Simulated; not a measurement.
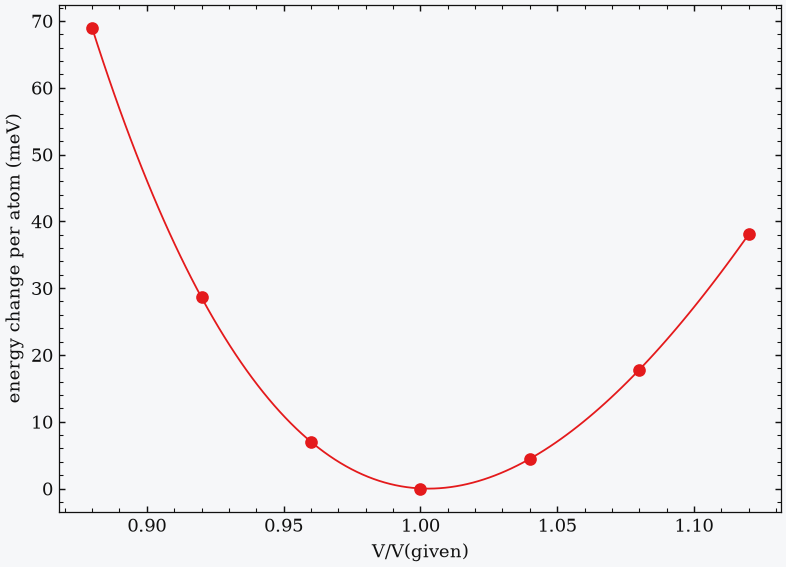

The plot gives the computed energy change per atom against V/V(given) for In, space group Fm-3m (No. 225).

Cell as given: a = 3.334 Å, b = 3.334 Å, c = 3.334 Å, α = 60.00°, β = 60.00°, γ = 60.00°; 1 atom.

Method: plane-wave DFT, scalar-relativistic PAW made under PBE with cores redone for the functional, no dispersion; the given relaxed cell is scaled uniformly, energy at zero smearing counts from the unscaled cell, pressure at the given Fermi-Dirac smearing is positive in compression. Level: r2SCAN, no spin polarisation.

```json
{"setting": "wave cutoff", "value": "500 eV"}
{"setting": "smearing width", "value": "0.1 eV"}
{"setting": "k mesh", "value": "13×13×13"}
```

V(given) is 26.21 Å³/atom.

Q: How stiff is the solid, and where is its volume at rest?

A: A third-order Birch–Murnaghan fit gives V0 = 26.29 Å³/atom, B0 = 42.7 GPa and B′ = 5.2.

Time and hardware: 7 timed runs behind this (r2SCAN equation of state) took 6.1 to 9.2 s of wall time each (median 8.5 s), on one thread of Intel Xeon Platinum 8259CL (Skylake/Cascade Lake). The hosts were shared, so the times are rough. The program was a development build.
